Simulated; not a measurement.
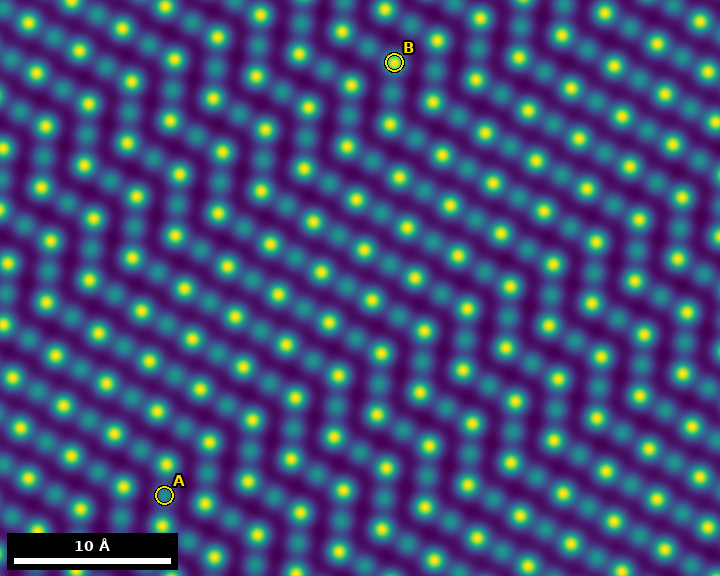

Integrated-DPC-like image of ZrS (P-3m1, No. 164) along [100]. Simulated as the projected potential of neutral atoms (B = 0.5 Å²) blurred by a 0.94 Å probe, the thin-sample limit of integrated differential phase contrast. Model: the geometry relaxed with DFT PBE, scalar-relativistic, plane waves, PAW; the starting structure was generated, so it need not be a known form of this composition.

```cif
data_structure
_symmetry_space_group_name_H-M 'P-3m1'
_symmetry_Int_Tables_number 164
_cell_length_a 3.5698
_cell_length_b 3.5698
_cell_length_c 22.7490
_cell_angle_alpha 90.000
_cell_angle_beta 90.000
_cell_angle_gamma 120.000
_cell_volume 251.06
loop_
_atom_site_label
_atom_site_type_symbol
_atom_site_symmetry_multiplicity
_atom_site_Wyckoff_symbol
_atom_site_fract_x
_atom_site_fract_y
_atom_site_fract_z
_atom_site_occupancy
Zr1 Zr 2 d 0.33333 0.66667 0.78007 1
S1 S 2 c 0.00000 0.00000 0.85426 1
Zr2 Zr 2 d 0.66667 0.33333 0.92724 1
S2 S 1 a 0.00000 0.00000 0.00000 1
S3 S 2 c 0.00000 0.00000 0.28983 1
Zr3 Zr 2 d 0.33333 0.66667 0.36430 1
S4 S 2 d 0.66667 0.33333 0.43111 1
Zr4 Zr 1 b 0.00000 0.00000 0.50000 1
```

**What lies under each ring?**

A: S (1 S per 3.57 Å along the beam; about 50 % of the brightest peak). B: Zr (1 Zr per 3.57 Å along the beam; the brightest kind). Brightness is counted from the darkest point of the image.

The PBE cell relaxation behind this (14 atoms in its input) took 2.8 min on one thread of Intel Xeon 6975P-C (Granite Rapids), with a peak memory of 0.92 GiB. The command was `dft run input.yaml --threads 1 --pin off --max-ram 2560MiB --backend cpu --events-out ev --progress --plain --runs-dir out`. The host was shared with other jobs. The program was a development build.
